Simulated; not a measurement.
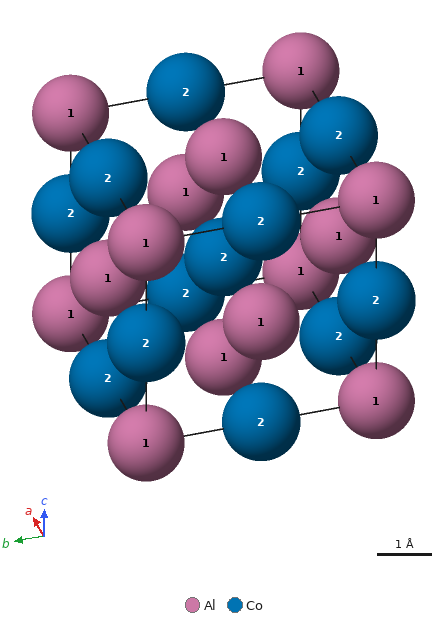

The structure (spheres-only view of the cell 4 times as large as that of the calculation, set on its symmetry axes, seen at an oblique angle; atoms are numbered from 1 in the order of the input).

## AlCo: single-point calculation

AlCo (2 atoms in the cell), computed with DFT PBE, scalar-relativistic, plane waves, PAW, spin-polarised.

The structure was made by swapping elements on the sites of another compound; it need not be a known phase. It belongs to a series of runs on one base structure; here: rock salt type (Fm-3m, No. 225). Figures and captions count atoms from 1; the log counts them from 0 in places.

Input file
```yaml
crystal:
  lattice:
    - [0.0, 2.2442726703, 2.2442726703]
    - [2.2442726703, 0.0, 2.2442726703]
    - [2.2442726703, 2.2442726703, 0.0]
  atoms:
    - { symbol: Al, position: [0.0, 0.0, 0.0] }
    - { symbol: Co, position: [0.5, 0.5, 0.5], spin: 3.0 }
basis:
  ecutwfc: 420
kpoints:
  mp_grid: { grid: [8, 8, 8] }
hamiltonian:
  xc: pbe
scf:
  occupations: { method: gaussian, width: 0.1 }
  lower_state_search: "off"
output:
  forces: true
  stress: true
  eigenvalues: true
  populations: true
magnetization:
  spin_polarized: true
```

Launched with:
```bash
dft run input.yaml --threads 1 --pin off --max-ram 2560MiB --backend cpu --events-out ev --progress --plain --runs-dir out
```

Log
```
Engine: dft, x86_64-unknown-linux-gnu
Pseudopotentials: kind: paw
Pseudopotential: Al, paw, valence charge 3, recommended cutoff 420 eV (normal), Al.paw
Pseudopotential: Co, paw, valence charge 17, recommended cutoff 420 eV (normal), Co.paw
Functional definition: PBE
  parameter kappa = 0.804
  parameter beta = 0.06672455060314922
  exchange = pbe_x(kappa = kappa, mu = beta*pi^2/3)
  correlation = pbe_c(beta = beta)
Crystal: 2 atoms, lattice volume = 22.608 Å³
Basis set: ecut = 420 eV, 459 PW (Γ), exchange–correlation on 48×48×48 points (8 copies of the dense FFT grid, shifted against one another)
Bands: 16, of which v1, the nominal top of the filled ones, is band 10 counted from 1 (9 counted from 0)
Symmetry: 48 space group operations
Space group: Fm-3m (ITA 225), of the structure as read, at distance tolerance 2.8e-5 Å
Magnetic group: BNS 225.116 (UNI 1618), of the structure as read, at distance tolerance 2.8e-5 Å
k-points: 29 of 512
Non-local potential: Al, projectors of the file, l = 0: 2, l = 1: 2, l = 2: 1
Non-local potential: Co, projectors of the file, l = 0: 3, l = 1: 2, l = 2: 3, l = 3: 1
PAW form: soft (Blöchl's): semilocal exchange-correlation on the pseudo side does not see the compensation charge
PAW one-centre angular grid: Al, 110 points (default); XC on 64 Gauss nodes
PAW one-centre angular grid: Co, 590 points (default); XC on 64 Gauss nodes
Initial density: superposition of atomic densities (chi_scale 0.1, normalization cell)
Starting moments: Σ|m| = 3 μB on 1 of 2 sites
Initial wavefunctions: pseudopotential atomic-orbital guess
Functional: x = pbe(κ = 0.804, μ = 0.2195149727645171), c = pbe(β = 0.06672455060314922)
SCF iter   1: F=—  HF=-5662.103256 eV  |F-HF|=—  |Δ(HF+E_count)|=         —  Δρ=2.36e-1 (↑1.24e-1 ↓2.36e-1)  dr2=2.76e0  dr2_m=6.62e0  M=0.856 μB ∫|m|=1.143 μB  β_m=0.30  ethr=3.10e-3  ⟨swp⟩=4.9  Hψ=4313  notcnv=0
preconditioner: auto → none  [metal: Δε(μ)=0.049 eV  Ē_g=11.518 eV  σ=0.100 eV  W_gap=0.27  n_scr=8 (ndim 8)  ℏωp=27.1 eV  f_vac=0.000  D(μ)=1.84/eV (n_scr^D=14)  sad-step TF]
SCF iter   2: F=—  HF=-5661.845749 eV  |F-HF|=—  |Δ(HF+E_count)|=   2.58e-1  Δρ=1.65e-1 (↑1.65e-1 ↓1.30e-1)  dr2=2.14e-1  dr2_m=4.46e0  M=1.223 μB ∫|m|=1.483 μB  β_m=0.30  ethr=3.10e-3  ⟨swp⟩=2.2  Hψ=1980  notcnv=0  defer=80
Mixer restart at iter 2: flushing history
spin-set hold released at iteration 2 (the charge has settled, or the pull on large starting moments outlasts its swing): the magnetisation degrees of freedom join the quasi-Newton model from the next iteration; the mixer history was flushed
SCF iter   3: F=—  HF=-5662.129302 eV  |F-HF|=—  |Δ(HF+E_count)|=   2.84e-1  Δρ=1.58e-1 (↑1.19e-1 ↓1.58e-1)  dr2=4.99e-1  dr2_m=3.95e0  M=0.852 μB ∫|m|=1.146 μB  β_m=0.65  ethr=1.07e-3  ⟨swp⟩=2.8  Hψ=1937  notcnv=0  defer=80
SCF iter   4: F=—  HF=-5662.887120 eV  |F-HF|=—  |Δ(HF+E_count)|=   7.58e-1  Δρ=1.35e-1 (↑1.35e-1 ↓2.86e-2)  dr2=3.64e0  dr2_m=6.46e-1  M=0.877 μB ∫|m|=1.129 μB  β_m=0.51  ethr=1.07e-3  ⟨swp⟩=3.1  Hψ=2011  notcnv=0  defer=80
SCF iter   5: F=—  HF=-5662.698317 eV  |F-HF|=—  |Δ(HF+E_count)|=   1.89e-1  Δρ=3.38e-2 (↑3.38e-2 ↓6.38e-3)  dr2=1.34e-1  dr2_m=8.05e-2  M=0.224 μB ∫|m|=0.357 μB  β_m=0.78  ethr=1.07e-3  ⟨swp⟩=2.7  Hψ=2189  notcnv=0  defer=78
SCF iter   6: F=—  HF=-5662.717562 eV  |F-HF|=—  |Δ(HF+E_count)|=   1.92e-2  Δρ=7.65e-3 (↑9.76e-4 ↓7.65e-3)  dr2=8.19e-3  dr2_m=3.34e-3  M=0.026 μB ∫|m|=0.061 μB  β_m=0.89  ethr=6.71e-4  ⟨swp⟩=1.9  Hψ=1267  notcnv=0  defer=75
SCF iter   7: F=—  HF=-5662.717970 eV  |F-HF|=—  |Δ(HF+E_count)|=   4.09e-4  Δρ=2.37e-3 (↑1.29e-3 ↓2.37e-3)  dr2=1.71e-4  dr2_m=6.89e-4  M=0.013 μB ∫|m|=0.024 μB  β_m=0.88  ethr=4.10e-5  ⟨swp⟩=1.6  Hψ=1020  notcnv=0  defer=75
SCF iter   8: F=—  HF=-5662.718143 eV  |F-HF|=—  |Δ(HF+E_count)|=   1.72e-4  Δρ=4.08e-4 (↑4.08e-4 ↓2.51e-4)  dr2=4.17e-6  dr2_m=2.24e-5  M=0.002 μB ∫|m|=0.005 μB  β_m=0.94  ethr=8.53e-7  ⟨swp⟩=2.1  Hψ=1144  notcnv=0  defer=75
SCF iter   9: F=—  HF=-5662.718154 eV  |F-HF|=—  |Δ(HF+E_count)|=   1.14e-5  Δρ=1.22e-5 (↑1.22e-5 ↓6.97e-6)  dr2=2.62e-8  dr2_m=1.31e-8  M=0.000 μB ∫|m|=0.000 μB  β_m=0.97  ethr=2.08e-8  ⟨swp⟩=2.0  Hψ=1215  notcnv=0  defer=75
iter 10 did not close the SCF: its close was put off for a magnetic moment that had not settled (scf_convergence_deferred on its scf_iter line)
SCF iter  10: F=-5662.718154 eV  HF=-5662.718154 eV  |F-HF|=5.35e-8  |Δ(HF+E_count)|=   5.29e-8  Δρ=1.26e-5 (↑6.77e-6 ↓1.26e-5)  dr2=5.76e-8  dr2_m=1.77e-9  M=0.000 μB ∫|m|=0.000 μB  β_m=0.97  ethr=1.31e-10  ⟨swp⟩=6.3  Hψ=3898  notcnv=0
iter 11 did not close the SCF: its close was put off for a magnetic moment that had not settled (scf_convergence_deferred on its scf_iter line)
SCF iter  11: F=-5662.718154 eV  HF=-5662.718154 eV  |F-HF|=1.36e-10  |Δ(HF+E_count)|=   7.00e-9  Δρ=2.68e-6 (↑2.68e-6 ↓2.35e-6)  dr2=1.46e-11  dr2_m=1.30e-9  M=0.000 μB ∫|m|=0.000 μB  β_m=0.98  ethr=1.31e-10  ⟨swp⟩=2.0  Hψ=2609  notcnv=0
iter 12 did not close the SCF: its close was put off for a magnetic moment that had not settled (scf_convergence_deferred on its scf_iter line)
SCF iter  12: F=-5662.718154 eV  HF=-5662.718154 eV  |F-HF|=2.73e-12  |Δ(HF+E_count)|=  3.06e-10  Δρ=4.40e-7 (↑3.81e-7 ↓4.40e-7)  dr2=4.69e-12  dr2_m=3.42e-11  M=-0.000 μB ∫|m|=0.000 μB  β_m=0.86  ethr=1.00e-12  ⟨swp⟩=1.0  Hψ=2444  notcnv=0
SCF iter  13: F=-5662.718154 eV  HF=-5662.718154 eV  |F-HF|=0.00e0  |Δ(HF+E_count)|=  7.28e-12  Δρ=9.74e-8 (↑6.76e-8 ↓9.74e-8)  dr2=2.89e-13  dr2_m=1.39e-12  M=-0.000 μB ∫|m|=0.000 μB  ethr=1.00e-12  ⟨swp⟩=1.0  Hψ=2013  notcnv=0
WARN: the starting moments were not kept: the SCF closed with an absolute magnetisation of 8.8e-7 μB, where they sum to 3 μB in size (1 site). That is at most 0.1 of that sum. Measured as dr2_m measures the in/out step, that magnetisation stands 1.4e-12 eV from none, at or under the dr2_threshold of 1.0e-7 eV: it is no larger than a step whose dr2_m would equal this threshold. The system may hold no moment; this SCF shows only that its start led to no more than that. To try another start: raise the starting moments (crystal.atoms[].spin, magnetization.per_species, magnetization.initial_magnetization, or on a non-collinear deck that types none of these the spinor_matrix: blocks that start its atoms; where the total moment is fixed, keep their sum and leave initial_magnetization as it is; typed ones take the place of any that the run laid by itself, positive ones on a crystal's lanthanoids without a Hubbard term where scf.initial_density.shell_occupations: [] is typed) or, if the notice of its spin-set hold's release reads "site moments contracting" or "site moments show no strong build", lengthen the hold (scf.mixing.spin_hold: { on: { confirm: 4 } }). Each may lead to a state that holds a moment. A second SCF, from the converged charge density, with the starting moments and any scf.initial_density.shell_occupations laid on it anew, would have followed, and was not run: the deck does not ask for one (magnetization.retry_lost_moments is false, the default). To let it run, set magnetization.retry_lost_moments: true and run the deck again, where that key's refused combinations let it; where memory then withholds it, that run's warning says so.
SCF 1 converged in 13 iterations: F = -5662.718154 eV  dr2 = 2.89e-13
  greatest PAW one-centre occupation: 1.001 electrons in one spin orbital (limit 2), on the Co atom at site 1 (counted from 0), in its partial waves of l = 1
```

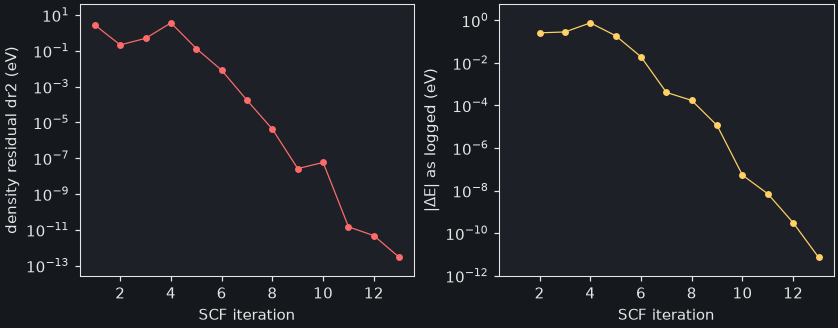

Convergence of the self-consistent field: density residual dr2 and size of the energy change against the SCF iteration. The residual falls unevenly and jumps up by a factor of two or more 3 times on the way down.

```
SCF converged after 13 iterations
Magnetization: -0.0000 μB (10.0000 up, 10.0000 down)
Absolute magnetization: 0.0000 μB (∫|ρ↑−ρ↓|, with the PAW one-centre terms)
Spin contamination: 0.0000 ħ² per cell (⟨S²⟩ above its minimum at these occupations)
Per-site moments (μB) at R_I (Å): [(2.309233930828935e-8, 0.9257624764987501), (-7.474580840053506e-7, 0.9257624764987501)]
Free energy (F): -5662.718154 eV
Harris-Foulkes:  -5662.718154 eV  (|F-HF|=0.00e0)
Internal energy: -5662.713560 eV  (E = F + TS)
E sigma→0 (E₀):  -5662.715857 eV
Entropy (-TS):   -0.004595 eV (-2.297 meV/atom)
Fermi energy:    14.872639 eV
--- Per-component energies (eV) ---
  E_band       = -273.241404
  E_kinetic    = 489.812736
  E_local      = -3639.155886  (includes V_loc(G=0)·N_el)
  E_nonlocal   = 477.035563
  E_hartree    = 1573.782259
  E_xc         = -201.212489
  E_vxc        = -237.362435  (∫ρ·V_xc dr)
  E_paw        = -1993.094891  (= ΣΔE_a)
  E_vpaw       = -511.136020  (= ΣTr[D̂ρ^β])
  E_aug_tail   = 0.000079  (compensation charges beyond the density's cutoff)
  E_ewald      = -2369.880930
  E_smearing   = -0.004595  (= −TS)
  E_closure    = -0.000000  (closes the sum)
  Σ components = -5662.718154   (vs F -5662.718154, Δ=0.00e0)
--- Forces (eV/Å), atoms counted from 1 ---
  atom   1  Al    -0.00000000     0.00000000     0.00000000
  atom   2  Co     0.00000000    -0.00000000     0.00000000
  max |Σ_I F_I| component: 8.24e-29 eV/Å
--- Stress (GPa, compression-positive) ---
       34.879363      -0.000000      -0.000000
        0.000000      34.879363       0.000000
        0.000000       0.000000      34.879363
  P = ⅓ Tr σ = 34.8794 GPa (348.794 kbar)
--- Band table (eV; the first three rows and the last of 58) ---
  k-point 0 ↑: bands = ["-79.4891", "-42.8622", "-42.8622", "-42.8622", "3.7419", "12.8387", "12.8387", "12.8387", "13.0931", "13.0931", "23.5320", "23.5320", "23.5320", "27.0026", "27.0561", "27.0561"]
  k-point 1 ↑: bands = ["-79.4888", "-42.8658", "-42.8629", "-42.8629", "4.1019", "12.6416", "12.8704", "12.8704", "13.0998", "13.0998", "21.4147", "23.3967", "23.3967", "25.8522", "27.5352", "27.5352"]
  k-point 2 ↑: bands = ["-79.4882", "-42.8746", "-42.8647", "-42.8647", "5.1566", "12.0391", "12.6660", "12.6660", "13.4402", "13.4402", "18.2080", "23.1230", "23.1230", "25.4452", "26.9858", "26.9858"]
  k-point 28 ↓: bands = ["-79.4869", "-42.8783", "-42.8783", "-42.8727", "10.1422", "11.0599", "11.0599", "12.4301", "14.3381", "15.0877", "15.4214", "15.4214", "17.1340", "27.4632", "27.4632", "29.0615"]
--- Löwdin populations: 2 sites ---
  site symbol       q [e]    m [muB]
     0     Al      3.1162     0.0000
     1     Co     16.7330    -0.0000
  spilling = 0.007540 (of n_electrons = 20.000000)
```

File populations.tsv
```
# site	symbol	l	j	q_up	q_dn
# orbitals = lowdin
# n_electrons = 20.000000
# spilling = 0.007540
0	Al	0_3S	-	0.501954	0.501954
0	Al	1_3P	-	1.056165	1.056165
1	Co	0_3S	-	0.970815	0.970815
1	Co	0_4S	-	0.217849	0.217849
1	Co	1_3P	-	2.988496	2.988496
1	Co	2_3D	-	4.189319	4.189320
```

Key numbers

| quantity | value |
| --- | --- |
| outcome | converged |
| space group (tolerance 0.01 Å) | Fm-3m (225) |
| electrons treated | 20 |
| free energy | −5662.7182 eV |
| Fermi energy | 14.873 eV |
| gap on the k-point mesh | none (metallic) |
| net moment of the cell | 0.00 μB |
| integrated absolute moment | 0.00 μB |
| pressure | 34.88 GPa |
| largest force (length of the vector) | under 0.001 eV/Å |
| hardware | 1 thread of Intel Xeon @ 2.50GHz (Skylake/Cascade Lake), 192 GiB of memory available, shared host |
| wall time | 5 s |
| peak memory | 0.34 GiB |

Notes

Warnings of the run: starting moments were lost or changed. The cell is under a pressure of 35 GPa at this level, so it is not at its volume of zero pressure.
